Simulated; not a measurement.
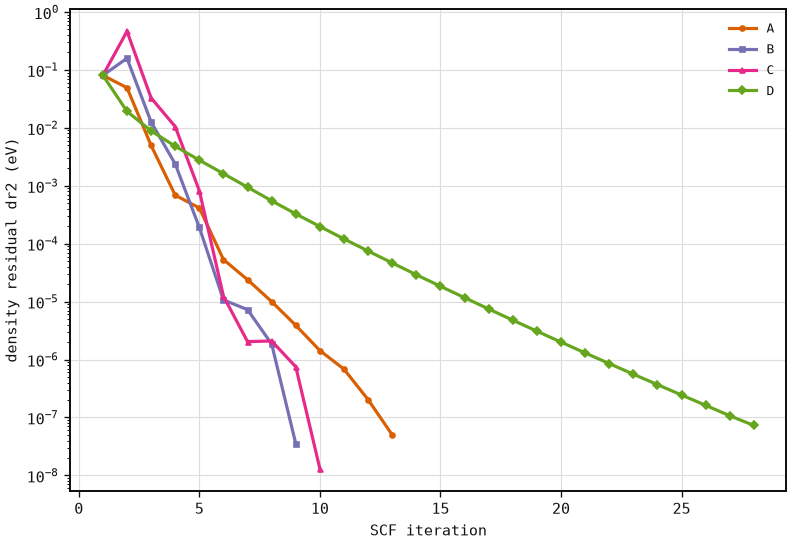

Convergence of one system under several settings.
System: LuSnPd₂ (P1, 4 atoms in the cell).
Method: DFT, r2SCAN, PAW, plane waves, scalar-relativistic; cutoff 500 eV, 5×5×5 k-mesh, Fermi–Dirac smearing of 0.05 eV.
All start from atomic densities corrected by a trained network.
Iteration limit: 60.

A: Anderson, beta 0.5, history 2, no preconditioner
B: Broyden, beta 0.7, history 16, no preconditioner
C: Broyden, beta 1.0, history 8, no preconditioner
D: linear mixing, beta 0.2, no preconditioner

**Which runs converged, and in how many iterations?**

Run B converged in 9 iterations. Run C converged in 10 iterations. Run A converged in 13 iterations. Run D converged in 28 iterations.

The converged runs agree in energy within 1 meV per atom.

Run times: 4 timed runs behind this (inputs of 4 atoms) took 40 to 75 s of wall time each, on 2 threads of Arm Neoverse V1. The hosts were shared, and the program was a development build.
